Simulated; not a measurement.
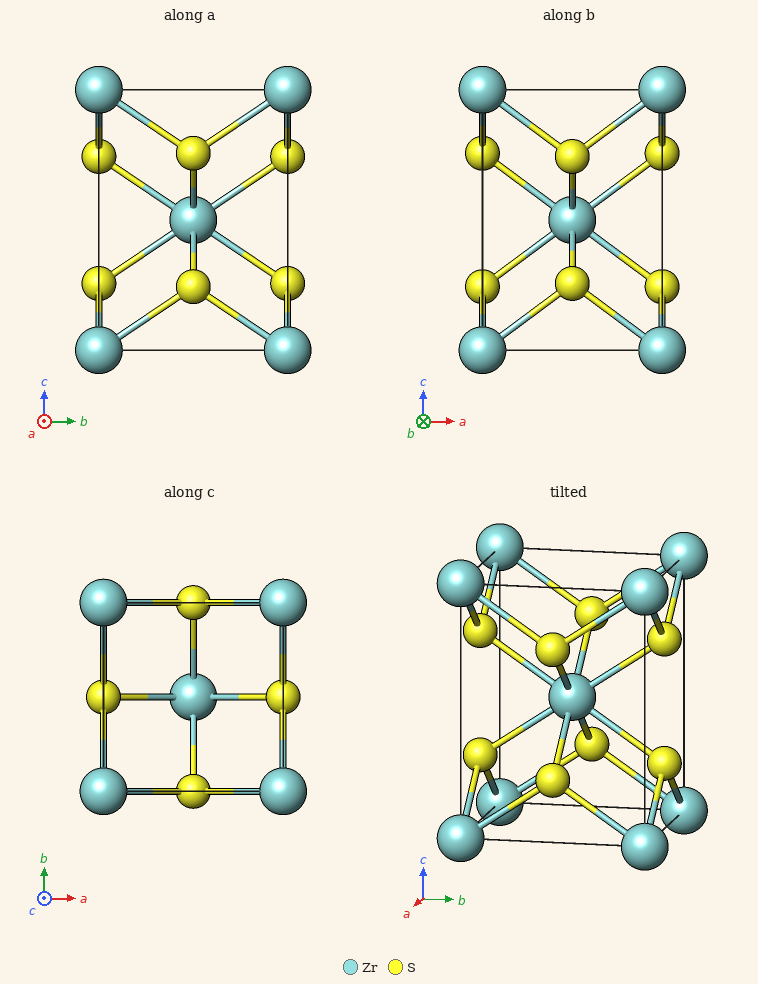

Shown here is a ball-and-stick view of the crystal, taken along the a axis, along the b axis, along the c axis and slightly off an axis. The conventional unit cell is drawn as a box.

Lattice parameters: a = 4.3156 Å, b = 4.5328 Å, c = 6.2567 Å, α = 90.000°, β = 90.000°, γ = 90.000°.

### Reconstruct the structure as a CIF with its space group and independent sites, with free fractional coordinates to two decimals.

```cif
data_structure
_symmetry_space_group_name_H-M 'I m m m'
_symmetry_Int_Tables_number 71
_cell_length_a 4.3156
_cell_length_b 4.5328
_cell_length_c 6.2567
_cell_angle_alpha 90.000
_cell_angle_beta 90.000
_cell_angle_gamma 90.000
_cell_volume 122.39
loop_
_atom_site_label
_atom_site_type_symbol
_atom_site_symmetry_multiplicity
_atom_site_Wyckoff_symbol
_atom_site_fract_x
_atom_site_fract_y
_atom_site_fract_z
_atom_site_occupancy
Zr1 Zr 2 a 0.00 0.00 0.00 1
S1 S 4 j 0.00 0.50 0.24 1
```

Origin of the cell: a structure type filled with these elements by a generator (whether the compound takes this form wasn't checked). The cell was then strained or its atoms displaced on purpose. The program was used for an electronic-structure calculation on it.

Cost: the PBE single point behind this (3 atoms in its input) took 1.5 s on 4 threads (processor not recorded). The program was a development build.
